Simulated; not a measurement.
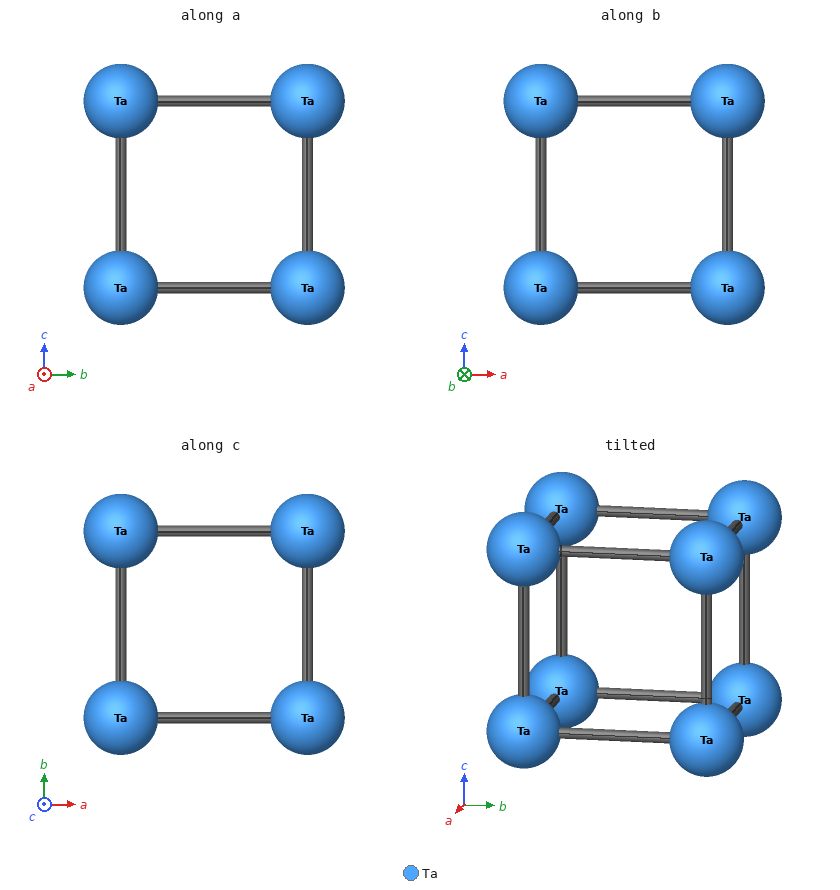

We look at a ball-and-stick model of the crystal along the a axis, along the b axis, along the c axis and slightly off an axis. The edges of the conventional unit cell are marked.

Lattice parameters: a = 2.815 Å, b = 2.815 Å, c = 2.815 Å, α = 90.00°, β = 90.00°, γ = 90.00°.

Express the structure as a table of Wyckoff sites.

Answer. Space group Pm-3m (No. 221).
| atom | site | x | y | z |
| --- | --- | --- | --- | --- |
| Ta | 1a | 0.0000 | 0.0000 | 0.0000 |

The starting point was a structure type filled with this element by a generator (whether the element takes this form wasn't checked). Earlier steps of the study may have refined or changed the cell and positions. A calculation with the program used it as input.

At this level of theory the cell isn't at rest (stretched, at -5 GPa), so its distances can differ from those at equilibrium, the more so the softer the solid.

The BLYP equation of state behind this needed 0.7 s of wall time on 2 threads of Intel Xeon Platinum 8488C (Sapphire Rapids). The host was shared with other jobs. The program was a development build.
